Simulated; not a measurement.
## YN: a changed input and its effect

System: YN (F-43m, 2 atoms in the cell).
Method of run A: DFT, r2SCAN, plane waves, PAW, no spin polarisation.

The structure was built on a prototype by a generator. The geometry comes from this level: r2SCAN (a point of a series of strains). Text and figures count atoms from 1; the logs count them from 0 in places.

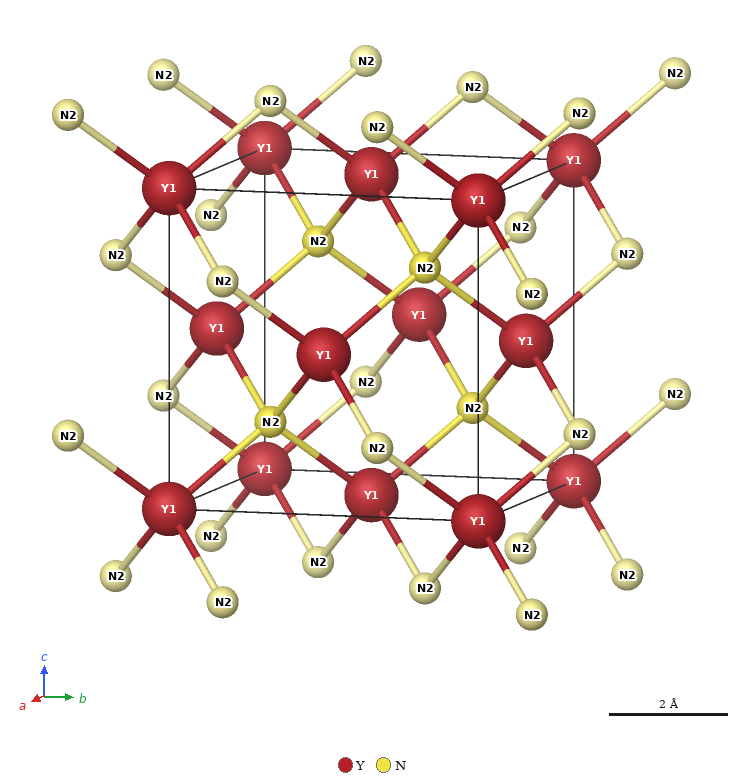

Figure 1. The structure as given in the input (ball-and-stick view of the cell 4 times as large as that of the calculation, set on its symmetry axes, seen slightly off an axis; neighbours outside the cell are drawn fainter; atoms are numbered from 1 in the order of the input).

## The input, run A
```yaml
crystal:
  lattice:
    - [0.0, 2.7577701762, 2.7577701762]
    - [2.7577701762, 0.0, 2.7577701762]
    - [2.7577701762, 2.7577701762, 0.0]
  atoms:
    - { symbol: "Y", position: [0.0, 0.0, 0.0] }
    - { symbol: "N", position: [0.25, 0.25, 0.25] }
kpoints:
  mp_grid: { grid: [8, 8, 8] }
  band_path:
    path:
      - [0.0, 0.0, 0.0]
      - [-0.5, -0.5, 0.0]
      - [-0.375, -0.375, 0.25]
      - [-0.375, 0.0, 0.375]
      - [0.0, 0.0, 0.5]
      - [-0.5, -0.25, 0.25]
    npoints: 1
hamiltonian:
  xc: r2scan
scf:
  occupations: { method: fixed }
  n_extra_bands: 4
output:
  forces: true
  stress: true
  eigenvalues: true
```

Hardware: 4 threads of an Arm (aarch64) CPU, shared host.

## Output, shortened to warnings, some set-up lines, iterations and results (run A)
```
Basis set: ecut = 500 eV, 1067 PW (Γ), exchange–correlation on 120×120×120 points (64 copies of the dense FFT grid, shifted against one another)
Symmetry: 24 space group operations
k-points: 29 of 512 (time reversal used)
Initial density: superposition of atomic densities (neutral atoms: chi_scale 0, normalization atom), corrected by the library's trained network
[...]
SCF iter   1: F=—  HF=-4247.635685 eV  |F-HF|=—  |Δ(HF+E_count)|=         —  Δρ=9.08e-3  dr2=5.67e-2  dr2_τ=7.09e-2  ethr=1.77e-3  ⟨swp⟩=4.1  Hψ=1638  notcnv=0  defer=48
SCF iter   2: F=—  HF=-4247.661971 eV  |F-HF|=—  |Δ(HF+E_count)|=   2.63e-2  Δρ=1.02e-2  dr2=3.83e-2  dr2_τ=7.06e-3  ethr=3.54e-4  ⟨swp⟩=2.0  Hψ=760  notcnv=0  defer=52
SCF iter   3: F=—  HF=-4247.654571 eV  |F-HF|=—  |Δ(HF+E_count)|=   7.40e-3  Δρ=2.89e-3  dr2=2.40e-3  dr2_τ=1.83e-4  ethr=2.39e-4  ⟨swp⟩=2.0  Hψ=493  notcnv=0  defer=49
SCF iter   4: F=—  HF=-4247.654502 eV  |F-HF|=—  |Δ(HF+E_count)|=   6.82e-5  Δρ=5.82e-4  dr2=7.94e-5  dr2_τ=1.67e-5  ethr=1.50e-5  ⟨swp⟩=2.9  Hψ=605  notcnv=0  defer=53
SCF iter   5: F=—  HF=-4247.654514 eV  |F-HF|=—  |Δ(HF+E_count)|=   1.17e-5  Δρ=9.68e-5  dr2=1.35e-6  dr2_τ=1.56e-7  ethr=4.96e-7  ⟨swp⟩=2.0  Hψ=431  notcnv=0  defer=14
SCF iter   6: F=-4247.654516 eV  HF=-4247.654516 eV  |F-HF|=1.09e-8  |Δ(HF+E_count)|=   2.24e-6  Δρ=9.39e-6  dr2=1.95e-8  dr2_τ=4.78e-9  ethr=6.25e-10  ⟨swp⟩=8.0  Hψ=1932  …
SCF 1 converged in 6 iterations: F = -4247.654516 eV  dr2 = 1.95e-8
NSCF: frozen V_eff on 6 k-points
SCF converged after 6 iterations
Free energy (F): -4247.654516 eV
Harris-Foulkes:  -4247.654516 eV  (|F-HF|=1.09e-8)
Internal energy: -4247.654516 eV  (E = F + TS)
E sigma→0 (E₀):  -4247.654516 eV
Fermi energy:    6.708443 eV
--- Per-component energies (eV) ---
  E_band       = -135.575888
  E_kinetic    = 430.386974
  E_local      = -869.154692  (includes V_loc(G=0)·N_el)
  E_nonlocal   = 93.974213
  E_hartree    = 283.160702
  E_xc         = -227.380460
  E_vxc        = -306.425694  (∫ρ·V_xc dr)
  E_paw        = -2969.505510  (= ΣΔE_a)
  E_vpaw       = -67.923762  (= ΣTr[D̂ρ^β])
  E_aug_tail   = 0.000019  (compensation charges beyond the density's cutoff)
  E_vtau       = 17.244399  (kinetic-family band-sum trace: ∫τ·v_τ [+ j·A + Jᵃ·Aᵃ] dr)
  E_ewald      = -988.952244
  E_core_change = -0.183518  (= ΣΔE_core)
  E_smearing   = -0.000000  (= −TS)
  E_closure    = -0.000000  (closes the sum)
  Σ components = -4247.654516   (vs F -4247.654516, Δ=0.00e0)
--- Forces (eV/Å), atoms counted from 1 ---
  atom   1  Y      0.00000000    -0.00000000    -0.00000000
  atom   2  N     -0.00000000     0.00000000     0.00000000
  max |Σ_I F_I| component: 4.63e-17 eV/Å
--- Stress (GPa, compression-positive) ---
      -12.547347       0.000000      -0.000000
       -0.000000     -12.547347       0.000000
       -0.000000       0.000000     -12.547347
  P = ⅓ Tr σ = -12.5473 GPa (-125.473 kbar)
```

The input of run B differs as follows (lines with − go, lines with + come):
```diff
-  xc: r2scan
+  xc: pbe
-  occupations: { method: fixed }
+  occupations: { method: fermi_dirac, width: 0.02 }
```

What does this change do to the results?

The total energies belong to different methods, so their difference says nothing on which is more stable or more accurate. The gap on the mesh goes from 2.14 to 1.72 eV. The pressure goes from −12.55 to −11.44 GPa. The functional changes from r2SCAN to PBE. The number of SCF iterations is the same. The default cutoff goes from 500 to 420 eV with the change. The plane waves at Γ go from 1067 to 869.

## Output, shortened to warnings, some set-up lines, iterations and results (run B)
```
Basis set: ecut = 420 eV, 869 PW (Γ), exchange–correlation on 54×54×54 points (8 copies of the dense FFT grid, shifted against one another)
Symmetry: 24 space group operations
k-points: 29 of 512 (time reversal used)
Initial density: superposition of atomic densities (neutral atoms: chi_scale 0, normalization atom), corrected by the library's trained network
[...]
SCF iter   1: F=—  HF=-4235.376412 eV  |F-HF|=—  |Δ(HF+E_count)|=         —  Δρ=1.51e-3  dr2=8.81e-4  ethr=1.77e-3  ⟨swp⟩=6.3  Hψ=1874  notcnv=0
SCF iter   2: F=—  HF=-4235.376438 eV  |F-HF|=—  |Δ(HF+E_count)|=   2.66e-5  Δρ=7.80e-4  dr2=2.20e-4  ethr=5.50e-6  ⟨swp⟩=2.1  Hψ=905  notcnv=0
SCF iter   3: F=—  HF=-4235.376620 eV  |F-HF|=—  |Δ(HF+E_count)|=   1.82e-4  Δρ=2.78e-4  dr2=2.64e-5  ethr=1.37e-6  ⟨swp⟩=2.0  Hψ=452  notcnv=0
SCF iter   4: F=—  HF=-4235.376620 eV  |F-HF|=—  |Δ(HF+E_count)|=   2.65e-7  Δρ=6.13e-5  dr2=1.36e-6  ethr=1.65e-7  ⟨swp⟩=2.0  Hψ=433  notcnv=0
SCF iter   5: F=-4235.376621 eV  HF=-4235.376621 eV  |F-HF|=1.77e-8  |Δ(HF+E_count)|=   1.13e-6  Δρ=1.12e-5  dr2=5.05e-8  ethr=8.51e-9  ⟨swp⟩=2.5  Hψ=495  notcnv=0
SCF iter   6: F=-4235.376621 eV  HF=-4235.376621 eV  |F-HF|=1.37e-9  |Δ(HF+E_count)|=   3.72e-8  Δρ=1.76e-6  dr2=1.78e-9  ethr=3.15e-10  ⟨swp⟩=2.1  Hψ=1171  notcnv=0
SCF 1 converged in 6 iterations: F = -4235.376621 eV  dr2 = 1.78e-9
NSCF: frozen V_eff on 6 k-points
SCF converged after 6 iterations
Free energy (F): -4235.376621 eV
Harris-Foulkes:  -4235.376621 eV  (|F-HF|=1.37e-9)
Internal energy: -4235.376621 eV  (E = F + TS)
E sigma→0 (E₀):  -4235.376621 eV
Fermi energy:    7.766695 eV
--- Per-component energies (eV) ---
  E_band       = -124.504656
  E_kinetic    = 430.334751
  E_local      = -870.111316  (includes V_loc(G=0)·N_el)
  E_nonlocal   = 94.824199
  E_hartree    = 283.232259
  E_xc         = -232.978758
  E_vxc        = -274.745167  (∫ρ·V_xc dr)
  E_paw        = -2951.725607  (= ΣΔE_a)
  E_vpaw       = -71.270989  (= ΣTr[D̂ρ^β])
  E_aug_tail   = 0.000095  (compensation charges beyond the density's cutoff)
  E_ewald      = -988.952244
  E_smearing   = -0.000000  (= −TS)
  E_closure    = 0.000000  (closes the sum)
  Σ components = -4235.376621   (vs F -4235.376621, Δ=0.00e0)
--- Forces (eV/Å), atoms counted from 1 ---
  atom   1  Y      0.00000000    -0.00000000     0.00000000
  atom   2  N     -0.00000000     0.00000000    -0.00000000
  max |Σ_I F_I| component: 3.70e-17 eV/Å
--- Stress (GPa, compression-positive) ---
      -11.437513       0.000000      -0.000000
        0.000000     -11.437513       0.000000
       -0.000000       0.000000     -11.437513
  P = ⅓ Tr σ = -11.4375 GPa (-114.375 kbar)
```

## The two runs side by side

```tsv
quantity	run A	run B
outcome	converged	converged
free energy per atom (eV)	−2123.8273	−2117.6883
gap on the mesh (eV)	2.14	1.72
pressure (GPa)	−12.55	−11.44
largest force (eV/Å)	0.000	0.000
SCF iterations	6	6
irreducible k-points	29	29
plane waves at Γ	1067	869
wall time (shared host)	1.4 s	0.71 s
```

For run A: The cell is under a tension of 12.5 GPa at this level, so it is not at its volume of zero pressure. For run B: The cell is under a tension of 11.4 GPa at this level, so it is not at its volume of zero pressure.
